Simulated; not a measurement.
## Geometry relaxation of Si48C47 (part 2 of 2)

Continued. System: Si48C47 (defect cell, 95 atoms in the cell). Method: DFT, PBEsol, PAW, plane waves; cutoff 420 eV, 1×1×1 k-mesh, Fermi–Dirac smearing of 0.01 eV.

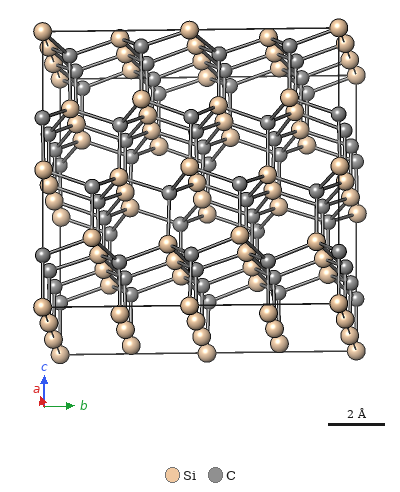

*The starting structure (ball-and-stick view of the cell of the calculation, seen at an oblique angle).*

```
SCF converged after 6 iterations
Free energy (F): -41446.965071 eV
Harris-Foulkes:  -41446.965071 eV  (|F-HF|=6.28e-9)
Internal energy: -41446.965071 eV  (E = F + TS)
E sigma→0 (E₀):  -41446.965071 eV
Fermi energy:    11.000178 eV
--- Per-component energies (eV) ---
  E_band       = 1316.515203
  E_kinetic    = 6390.252682
  E_local      = -5033.638479  (includes V_loc(G=0)·N_el)
  E_nonlocal   = 2468.071110
  E_hartree    = 1551.927471
  E_xc         = -4969.629490
  E_vxc        = -5173.943461  (∫ρ·V_xc dr)
  E_paw        = -28431.326624  (= ΣΔE_a)
  E_vpaw       = -438.080954  (= ΣTr[D̂ρ^β])
  E_aug_tail   = 0.000628  (compensation charges beyond the density's cutoff)
  E_ewald      = -13425.129004
  E_core_change = 2.506635  (= ΣΔE_core)
  E_smearing   = -0.000000  (= −TS)
  E_closure    = 0.000000  (closes the sum)
  Σ components = -41446.965071   (vs F -41446.965071, Δ=0.00e0)
--- Forces (eV/Å), atoms counted from 1 ---
  atom   1  Si     0.00090352     0.00186055    -0.00171031
  atom   2  Si    -0.00184957     0.00260886     0.00398739
  atom   3  Si     0.00053694     0.01392447     0.00148073
  atom   4  Si     0.00140743    -0.01441722    -0.00150875
  atom   5  Si     0.00085779    -0.00524334     0.00446134
  atom   6  Si    -0.00458384     0.01712174     0.02761924
  atom   7  Si     0.00198823    -0.01897536    -0.01639027
  atom   8  Si    -0.00543141    -0.00197820     0.00271453
  atom   9  Si     0.00292618     0.01387233     0.00367005
  atom  10  Si     0.00516549    -0.01396115    -0.00979903
  atom  11  Si     0.00332074    -0.00468455    -0.00135491
  atom  12  Si    -0.00017425    -0.00347553     0.00119666
  atom  13  Si    -0.00128193     0.00344360     0.00243395
  atom  14  Si     0.00280415     0.00460012     0.00200190
  atom  15  Si     0.00481713     0.00190593     0.00642444
  atom  16  Si     0.00014589    -0.00504977    -0.00374126
  atom  17  Si    -0.00193975     0.00569958    -0.00327445
  atom  18  Si    -0.00582800     0.01515457     0.02394185
  atom  19  Si    -0.00122605    -0.00707282    -0.00343419
  atom  20  Si    -0.00202762    -0.00047343     0.00118297
  atom  21  Si    -0.01070153     0.00755799    -0.00169551
  atom  22  Si    -0.00022019    -0.01012865    -0.00052800
  atom  23  Si    -0.00250805    -0.00411500    -0.00291207
  atom  24  Si     0.00161794    -0.00053267     0.00144138
  atom  25  Si     0.00101738     0.00519390    -0.00354169
  atom  26  Si     0.00166874     0.00462413    -0.00576903
  atom  27  Si    -0.00083124     0.00743098     0.00508830
  atom  28  Si    -0.00133756     0.00313667    -0.00568896
  atom  29  Si    -0.00644802    -0.00371071     0.00002232
  atom  30  Si    -0.00184201    -0.00296613     0.00179900
  atom  31  Si    -0.00026113     0.00148223    -0.00084956
  atom  32  Si    -0.00078628     0.00043056    -0.00392790
  atom  33  Si     0.00076979    -0.00312680     0.00125441
  atom  34  Si     0.00019706     0.00205836     0.00301676
  atom  35  Si     0.00169828    -0.00329969     0.00164858
  atom  36  Si    -0.00006517    -0.00070978     0.00026970
  atom  37  Si     0.00134009    -0.00338652     0.00136958
  atom  38  Si     0.00398761    -0.00144692    -0.00053894
  atom  39  Si    -0.00017163     0.00350635    -0.00203978
  atom  40  Si    -0.00302418     0.00491765     0.00117015
  atom  41  Si    -0.00355170    -0.00362453    -0.00083291
  atom  42  Si     0.00262735     0.00570284     0.00098536
  atom  43  Si     0.00197418     0.00507937     0.00949843
  atom  44  Si     0.00278872    -0.00349822    -0.00112923
  atom  45  Si     0.00001261     0.00217962     0.00150741
  atom  46  Si    -0.00144552     0.00319034     0.00870146
  atom  47  Si     0.00126476    -0.00876200     0.00190143
  atom  48  Si     0.00047186    -0.00617533     0.00170071
  atom  49  C     -0.00001780    -0.00173181     0.00317618
  atom  50  C     -0.00049228    -0.00028082    -0.00041057
  atom  51  C      0.00136766     0.00222471     0.00463270
  atom  52  C     -0.00231709     0.00142659    -0.00122976
  atom  53  C      0.00132540     0.00187562    -0.00019419
  atom  54  C      0.00624019    -0.00182214     0.00653342
  atom  55  C     -0.00504090     0.00603182    -0.01671387
  atom  56  C     -0.00005305    -0.00208777     0.00240848
  atom  57  C     -0.00054051     0.00082411     0.00226734
  atom  58  C      0.00781123     0.00118795    -0.00534109
  atom  59  C      0.00090682     0.00093878     0.00210666
  atom  60  C     -0.00049303    -0.00154080    -0.00024951
  atom  61  C      0.00040244     0.00176678    -0.00096572
  atom  62  C      0.00060063    -0.00309625    -0.00134858
  atom  63  C      0.00091337     0.00102166     0.00027149
  atom  64  C      0.00193163     0.00059205     0.00176295
  atom  65  C     -0.00073222    -0.00002095    -0.00144765
  atom  66  C     -0.00120838    -0.00671792    -0.01010941
  atom  67  C      0.00756634    -0.00887357    -0.00561283
  atom  68  C      0.00016120    -0.00076424    -0.00420566
  atom  69  C     -0.00199589     0.00297102    -0.00170546
  atom  70  C     -0.00387354    -0.00202632     0.00187395
  atom  71  C      0.00065254    -0.00108867    -0.00131208
  atom  72  C      0.00181832     0.00055102    -0.00243149
  atom  73  C     -0.00032279    -0.00254312    -0.00156825
  atom  74  C     -0.00138641     0.00520568    -0.00448616
  atom  75  C     -0.00459061    -0.00442714     0.00173487
  atom  76  C     -0.00081585    -0.00207642    -0.00065287
  atom  77  C     -0.00235348     0.01827725    -0.00891055
  atom  78  C      0.00315107    -0.00814797     0.00108939
  atom  79  C     -0.00110469    -0.00111407    -0.00234572
  atom  80  C      0.00541065    -0.00240069     0.00034942
  atom  81  C      0.00005234    -0.00425145     0.00145654
  atom  82  C      0.00100879     0.00579284    -0.00051121
  atom  83  C      0.00047216     0.00393930    -0.00065807
  atom  84  C     -0.00041307    -0.00227996     0.00142142
  atom  85  C     -0.00088703     0.00287663     0.00062768
  atom  86  C     -0.00008472    -0.00366026     0.00172096
  atom  87  C     -0.00005972    -0.00260722    -0.00153790
  atom  88  C      0.00131052     0.00112990    -0.00489279
  atom  89  C     -0.00100708    -0.00225468     0.00062819
  atom  90  C     -0.00062406     0.00086854    -0.00062036
  atom  91  C     -0.00110279    -0.00032524    -0.00197787
  atom  92  C      0.00095593     0.00093965    -0.00116417
  atom  93  C     -0.00141786    -0.00265674    -0.00101031
  atom  94  C      0.00088851     0.00188764     0.00012376
  atom  95  C     -0.00078435     0.00060892    -0.00239962
  max |Σ_I F_I| component: 1.07e-5 eV/Å
--- Band table (eV) ---
  k-point 0: bands = ["-5.8248", "-5.2896", "-5.2177", "-5.1094", "-4.6908", "-4.5919", "-4.5178", "-4.2419", "-4.0679", "-3.9969", ... 75 levels left out ..., "3.8759", "3.9625", "3.9970", "4.0927", "4.1298", "4.1591", "4.2470", "4.2819", "4.3301", "4.3437", "4.5590", "4.6238", "4.7668", "4.7985", "4.9000", "4.9245", "5.0078", "5.0662", "5.1288", "5.3020", "5.3399", "5.3861", "5.4179", "5.4530", "5.5349", "5.5818", "5.6027", "5.6344", "5.6688",
      "5.6855", "5.7497", "5.7745", "5.8397", "5.8510", "5.8804", "5.9167", "5.9298", "5.9814", "6.0654", "6.1183", "6.1694", "6.2037", "6.2793", "6.3217", "6.3431", "6.3911", "6.4569", "6.5413", "6.5830", "6.6420", "6.6700", "6.7012", "6.7230", "6.7632", "6.7792", "6.8573", "6.8998", "6.9360", "7.0500", "7.0611", "7.1201", "7.1517", "7.1776", "7.2136", "7.2457", "7.2825", "7.3137", "7.3418", "7.3878",
      "7.4217", "7.4552", "7.4696", "7.5169", "7.5283", "7.5839", "7.6034", "7.6250", "7.6602", "7.6980", "7.7175", "7.7544", "7.7951", "7.8427", "7.9048", "7.9281", "7.9614", "7.9947", "8.0352", "8.0688", "8.0913", "8.1750", "8.2289", "8.2793", "8.3018", "8.3922", "8.4697", "8.5325", "8.6036", "8.6614", "8.7420", "8.8007", "8.8391", "8.9850", "9.1734", "10.4469", "11.5535", "11.6152", "11.9986", "12.1522",
      "12.2587", "12.4045", "12.5254", "12.6929", "12.8623", "12.9471", "13.0312", "13.0736", "13.1657", "13.1742", "13.2444", "13.2920", "13.4032", "13.5015", "13.5852", "13.6659", "13.8280", "13.8747", "14.0077", "14.0890", "14.1997", "14.2672", "14.2998", "14.3378", "14.3731", "14.4519", "14.4765", "14.5123", "14.5545", "14.5776", "14.6489", "14.8133", "14.8551", "14.8728", "15.0122", "15.0435", "15.1190", "15.1974", "15.2380", "15.2675",
      "15.2756", "15.3426", "15.3938", "15.4498", "15.5618", "15.6037", "15.6159", "15.6449", "15.6767", "15.6833", "15.7094", "15.7785", "15.8211", "15.8519", "15.9031", "15.9910", "16.0474", "16.1100", "16.1857", "16.2175", "16.2594", "16.2935", "16.3413", "16.3837", "16.4385", "16.4706", "16.5124", "16.5486", "16.5579", "16.6054", "16.7157", "16.7523", "16.7714", "16.8050", "16.8556", "16.8678", "16.9039", "16.9128", "16.9470", "16.9912",
      "17.0417", "17.0894", "17.1313", "17.1619", "17.1970", "17.2250", "17.2923", "17.3056", "17.3464", "17.3507", "17.4016"]
--- Relaxed structure (8 steps of the walk, 7 accepted, 0 SCFs on fresh bases) ---
  F+E_penalty+E_count = -41446.96507110 eV   max|allowed force component| = 2.762e-2 eV/Å
  atoms:
    - { symbol: Si, position: [1.0003375198111262, 0.0022392169365174452, 0.4989909696735763] }
    - { symbol: Si, position: [0.3329772677161421, 0.0004979425957839376, 0.4979349088469171] }
    - { symbol: Si, position: [0.16872607090861, 0.2516101354635474, 0.49937836605888075] }
    - { symbol: Si, position: [1.000086305801565, 0.5015203789352225, 0.5023180298094059] }
    - { symbol: Si, position: [0.6674885222126257, 0.0007922931666280422, 0.49792000491015515] }
    - { symbol: Si, position: [0.500043586656061, 0.25391339191054396, 0.47901770577611397] }
    - { symbol: Si, position: [0.3477730344619792, 0.5099851909428861, 0.5085291171656453] }
    - { symbol: Si, position: [0.16597496958152894, 0.7512745351092447, 0.5009893482535729] }
    - { symbol: Si, position: [0.8319015517911125, 0.25146501451909725, 0.49923164087913524] }
    - { symbol: Si, position: [0.6518573089118639, 0.5098256616375922, 0.5088147836522079] }
    - { symbol: Si, position: [0.5003292435321707, 0.7542059221626326, 0.5004290877169049] }
    - { symbol: Si, position: [0.8344958060506188, 0.7514980967984753, 0.5010489369688639] }
    - { symbol: Si, position: [1.0001556281027006, 0.1661150008526948, 0.24906430746367336] }
    - { symbol: Si, position: [0.33186908203801385, 0.16255248424787597, 0.24541919030142145] }
    - { symbol: Si, position: [0.16850368689769357, 0.41509871676273985, 0.2532134357127915] }
    - { symbol: Si, position: [1.000175655095234, 0.6648186506302903, 0.25118657659219096] }
    - { symbol: Si, position: [0.6682367121477757, 0.16266759965328234, 0.24539549589444895] }
    - { symbol: Si, position: [0.499946424524433, 0.3985383007782965, 0.25516306410415174] }
    - { symbol: Si, position: [0.3347752726659288, 0.6645286011689101, 0.2515586621522832] }
    - { symbol: Si, position: [0.16659818843013285, 0.9146934122100179, 0.24911613831906562] }
    - { symbol: Si, position: [0.8316687274560693, 0.4149106284269804, 0.25326444141101195] }
    - { symbol: Si, position: [0.6655713550398439, 0.6644969338454634, 0.25167967735124686] }
    - { symbol: Si, position: [0.5001446568824087, 0.9155382255308143, 0.24883004683847168] }
    - { symbol: Si, position: [0.8337252219375353, 0.9147505264396126, 0.24912131469097926] }
    - { symbol: Si, position: [0.1668190850598173, 0.0844775983854501, 0.7488774288881829] }
    - { symbol: Si, position: [9.33843753239241e-5, 0.3340063552935405, 0.7498275227202847] }
    - { symbol: Si, position: [0.5001510335873484, 0.08614873034026774, 0.7421803515894239] }
    - { symbol: Si, position: [0.33384475167495675, 0.3351832999114106, 0.7478497854687866] }
    - { symbol: Si, position: [0.16604161928190903, 0.5846175121151783, 0.7532020234066101] }
    - { symbol: Si, position: [1.0001609737971586, 0.834728462712904, 0.7506224515848106] }
    - { symbol: Si, position: [0.8334893475012751, 0.08447828905365097, 0.7488054010075604] }
    - { symbol: Si, position: [0.6664566049387756, 0.3352585527775764, 0.7478306587900136] }
    - { symbol: Si, position: [0.5001925279559809, 0.5855208408681534, 0.7549433142174474] }
    - { symbol: Si, position: [0.3335074482988774, 0.834644621745307, 0.7498950208614873] }
    - { symbol: Si, position: [0.8342770254280184, 0.5847678340874074, 0.7534615595059978] }
    - { symbol: Si, position: [0.6667899338513914, 0.8346846371766486, 0.7499261144250324] }
    - { symbol: Si, position: [1.0001465095242672, 0.9996869385816384, -0.0006435581899635658] }
    - { symbol: Si, position: [0.33370781542216016, 0.9993851620633909, 0.9968268664194485] }
    - { symbol: Si, position: [0.16690229972580994, 0.2497217277613453, -0.0012629010386833578] }
    - { symbol: Si, position: [0.00016305458553539427, 0.49870100361432984, 1.003105748515566] }
    - { symbol: Si, position: [0.6665543094268228, -0.0005791661263044026, -0.003168266483048889] }
    - { symbol: Si, position: [0.5000532833880931, 0.24704422258473968, -0.00525265020618349] }
    - { symbol: Si, position: [0.33507093502798013, 0.497983483457564, 0.003123897350769067] }
    - { symbol: Si, position: [0.1668958908673155, 0.7492967654129042, 0.0011237383466482017] }
    - { symbol: Si, position: [0.8333257011890077, 0.24968621835550325, -0.0012936494698204929] }
    - { symbol: Si, position: [0.6650935150395809, 0.49798801963242545, 0.0032249727147353243] }
    - { symbol: Si, position: [0.500137225352948, 0.750106387237385, 1.0010928739995355] }
    - { symbol: Si, position: [0.8334422290593223, 0.7493263530582969, 1.0011591599332856] }
    - { symbol: C, position: [0.00019632958648316476, -0.0011645297059700399, 0.18672434028705498] }
    - { symbol: C, position: [0.3330675404241536, -0.0032219914045930587, 0.18444528392355544] }
    - { symbol: C, position: [0.16679467974778442, 0.24915684887939493, 0.18610449958411032] }
    - { symbol: C, position: [1.0001964530963106, 0.4973228106051634, 0.19111113617460376] }
    - { symbol: C, position: [0.6673144128917581, -0.003206250587910362, 0.1844561563955238] }
    - { symbol: C, position: [0.5000343271055304, 0.24009367022143413, 0.1785406022235463] }
    - { symbol: C, position: [0.336881395370278, 0.49544834560933954, 0.1932876382772773] }
    - { symbol: C, position: [0.16728162274355415, 0.747481750517356, 0.18825779558072633] }
    - { symbol: C, position: [0.8335405605134778, 0.2490763324110957, 0.18606193996839623] }
    - { symbol: C, position: [0.663431845446237, 0.49537422650779883, 0.1934874274075727] }
    - { symbol: C, position: [0.5002115423647088, 0.7485920666897758, 0.18807673641090283] }
    - { symbol: C, position: [0.8332276088703697, 0.7474333404413427, 0.1883483751635805] }
    - { symbol: C, position: [1.0001373525365351, 1.0011560646913307, 0.6866225433773231] }
    - { symbol: C, position: [0.3328807062126414, 0.0012356860071639486, 0.6849010922447407] }
    - { symbol: C, position: [0.16709756280990906, 0.251070100884095, 0.686645350390406] }
    - { symbol: C, position: [1.0000407009023364, 0.5012102597741155, 0.6893318113085706] }
    - { symbol: C, position: [0.6672763388483449, 1.001255694150049, 0.6848741457308459] }
    - { symbol: C, position: [0.5000489699166356, 0.2565910031783481, 0.675096283387009] }
    - { symbol: C, position: [0.3331007090510837, 0.5034344387523837, 0.6934153978406806] }
    - { symbol: C, position: [0.16644130096095208, 0.751075189401227, 0.6885562278364632] }
    - { symbol: C, position: [0.8330211411842985, 0.25104547822011497, 0.6865880142948076] }
    - { symbol: C, position: [0.6674509849359503, 0.5035772961057163, 0.6937386591903526] }
    - { symbol: C, position: [0.5001036594110957, 0.7514213920495579, 0.688091863242104] }
    - { symbol: C, position: [0.8337651218698486, 0.751137528477617, 0.6886230391972356] }
    - { symbol: C, position: [0.00035984908695442015, 0.16980748195879303, 0.4372973588700276] }
    - { symbol: C, position: [0.33142099258528157, 0.16554583120650349, 0.4333253382261712] }
    - { symbol: C, position: [0.17607928593014988, 0.41952070958917453, 0.4413837745608006] }
    - { symbol: C, position: [0.0002387944351356877, 0.6670266220254655, 0.43912620552156434] }
    - { symbol: C, position: [0.6688221770387665, 0.16588651945057156, 0.4331801709433756] }
    - { symbol: C, position: [0.33392495554425866, 0.6717863250402468, 0.4387960446040375] }
    - { symbol: C, position: [0.1660765192059317, 0.9174864946516256, 0.4370881863483827] }
    - { symbol: C, position: [0.8246855156296746, 0.41864956773837053, 0.4408824989219149] }
    - { symbol: C, position: [0.6667763264565935, 0.6718459703266767, 0.43892357854643077] }
    - { symbol: C, position: [0.5002875919423813, 0.9190592359710806, 0.4367762625499513] }
    - { symbol: C, position: [0.8345023717896903, 0.9178284488393645, 0.4371193405909939] }
    - { symbol: C, position: [0.16668369851190112, 0.08302276054146224, 0.9367900024557232] }
    - { symbol: C, position: [0.00012096059049838427, 0.3330830703575865, 0.937658090336159] }
    - { symbol: C, position: [0.500130663662554, 0.08221069364448902, 0.9307564403651193] }
    - { symbol: C, position: [0.3340983240717451, 0.3325552366662297, 0.936284439447359] }
    - { symbol: C, position: [0.16704748043884013, 0.5822094995531223, 0.9418343239794227] }
    - { symbol: C, position: [1.000162532019905, 0.8327704441776245, 0.9386367995705092] }
    - { symbol: C, position: [0.8336277525419113, 0.0829945194127225, 0.9367552026669161] }
    - { symbol: C, position: [0.6661169982975949, 0.33252455665895647, 0.936344648122801] }
    - { symbol: C, position: [0.5001200145196476, 0.5834262062782599, 0.9419725552076902] }
    - { symbol: C, position: [0.3333124101421841, 0.8324888945501993, 0.9376016231996649] }
    - { symbol: C, position: [0.8333356875616553, 0.5823035690304227, 0.9420383263805074] }
    - { symbol: C, position: [0.6670059281836181, 0.8325098796292357, 0.9376643142460411] }
--- Löwdin populations: 95 sites ---
  site symbol       q [e]
     0     Si      2.9496
     1     Si      2.9441
     2     Si      2.9533
     3     Si      2.9679
     4     Si      2.9450
     5     Si      3.2292
     6     Si      3.2525
     7     Si      2.9436
     8     Si      2.9514
     9     Si      3.2633
    10     Si      2.9404
    11     Si      2.9434
    12     Si      2.9630
    13     Si      2.9549
    14     Si      2.9712
    15     Si      2.9600
    16     Si      2.9544
    17     Si      3.2999
    18     Si      2.9566
    19     Si      2.9605
    20     Si      2.9695
    21     Si      2.9571
    22     Si      2.9561
    23     Si      2.9603
    24     Si      2.9594
    25     Si      2.9593
    26     Si      2.9725
    27     Si      2.9621
    28     Si      2.9560
    29     Si      2.9601
    30     Si      2.9597
    31     Si      2.9626
    32     Si      2.9512
    33     Si      2.9601
    34     Si      2.9556
    35     Si      2.9603
    36     Si      2.9474
    37     Si      2.9466
    38     Si      2.9469
    39     Si      2.9498
    40     Si      2.9463
    41     Si      2.9403
    42     Si      2.9521
    43     Si      2.9478
    44     Si      2.9471
    45     Si      2.9539
    46     Si      2.9435
    47     Si      2.9481
    48      C      4.9616
    49      C      4.9645
    50      C      4.9641
    51      C      4.9614
    52      C      4.9641
    53      C      4.9653
    54      C      4.9269
    55      C      4.9615
    56      C      4.9641
    57      C      4.9261
    58      C      4.9653
    59      C      4.9610
    60      C      4.9624
    61      C      4.9624
    62      C      4.9638
    63      C      4.9606
    64      C      4.9624
    65      C      4.9185
    66      C      4.9576
    67      C      4.9624
    68      C      4.9635
    69      C      4.9589
    70      C      4.9639
    71      C      4.9630
    72      C      4.9705
    73      C      4.9613
    74      C      4.9238
    75      C      4.9722
    76      C      4.9607
    77      C      4.9630
    78      C      4.9729
    79      C      4.9218
    80      C      4.9627
    81      C      4.9798
    82      C      4.9726
    83      C      4.9745
    84      C      4.9741
    85      C      4.9711
    86      C      4.9725
    87      C      4.9686
    88      C      4.9737
    89      C      4.9744
    90      C      4.9721
    91      C      4.9761
    92      C      4.9748
    93      C      4.9685
    94      C      4.9746
  spilling = 0.009850 (of n_electrons = 380.000000)
```

**Summary**

```json
{"quantity": "outcome", "value": "converged"}
{"quantity": "electrons treated", "value": "380"}
{"quantity": "free energy", "value": "−41446.9651 eV"}
{"quantity": "Fermi energy", "value": "11.000 eV"}
{"quantity": "largest force (length of the vector) at the end", "value": "0.033 eV/Å"}
{"quantity": "wall time", "value": "8 s (CPU time 22 s)"}
{"quantity": "peak memory", "value": "2 GiB"}
```

**Remarks**

The k-point mesh may be coarse for a cell of this size, so the results may not be converged.

Hardware: one NVIDIA GB300 GPU, with 32 threads of Arm Neoverse V2. The host was shared with other jobs. The program was a development build.
